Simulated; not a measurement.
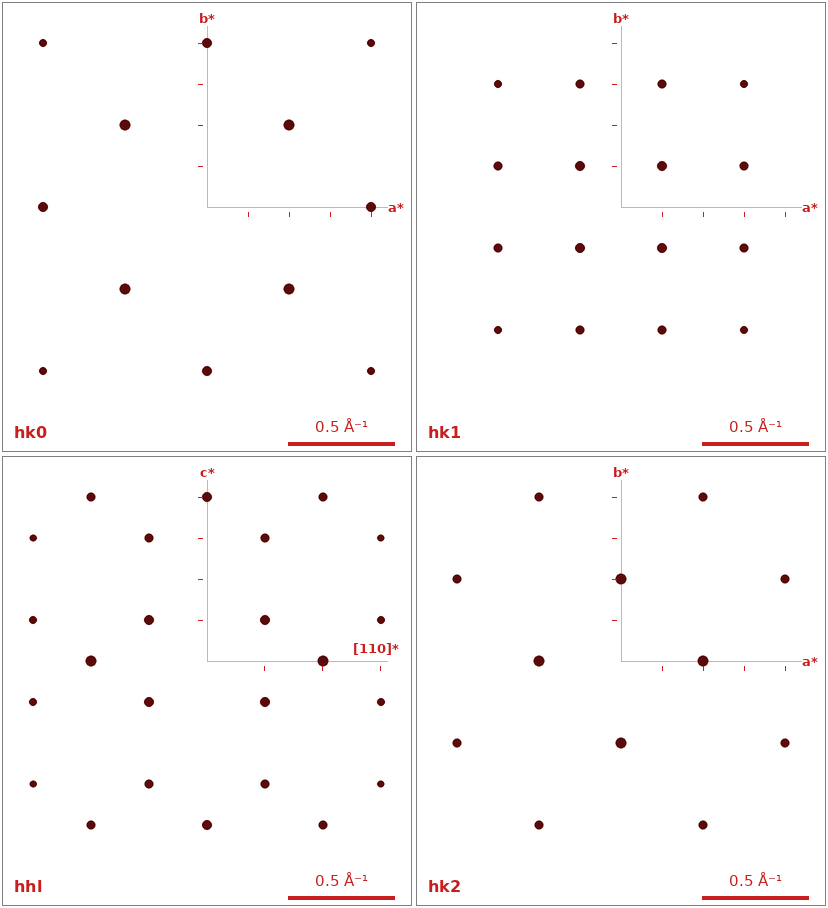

Four undistorted layers of reciprocal space, calculated for a single crystal (X-rays, kinematic |F|², B = 0.5 Å²). Tick marks count the reciprocal lattice steps of the conventional cell along each axis.

Question: Read the reciprocal cell and give the direct cell.

Answer: a* = 0.195, b* = 0.195, c* = 0.195 Å⁻¹; the cell is cubic with a = 5.14 Å.

Question: List the systematic absences.

Answer: Reflections are present only under these conditions. hkl: h + k = 2n, h + l = 2n; hk0: h = 2n, h + k = 4n; hhl: h + l = 2n; h00: h = 4n. The lattice is face-centred (F). Further gaps, such as 2 2 2, 4 4 2, come from atoms on special positions, not from the group's general conditions.

Question: Which space groups fit?

Answer: The intensities have Laue symmetry m-3m (the hk0 layer shows 4mm, hk1 shows 4mm). With these conditions only Fd-3m (No. 227) fits. The compound is Co. Structure: coordinates from a relaxation with DFT, RPBE, plane waves (420 eV) with PAW, scalar-relativistic; the starting structure was generated, so it need not be a known form of this composition.

Run time: the RPBE relaxation behind this (2 atoms in its input) took 1.7 min on 2 threads of Intel Xeon Platinum 8175M (Skylake/Cascade Lake). The host was shared, so the time is rough. The program was a development build.
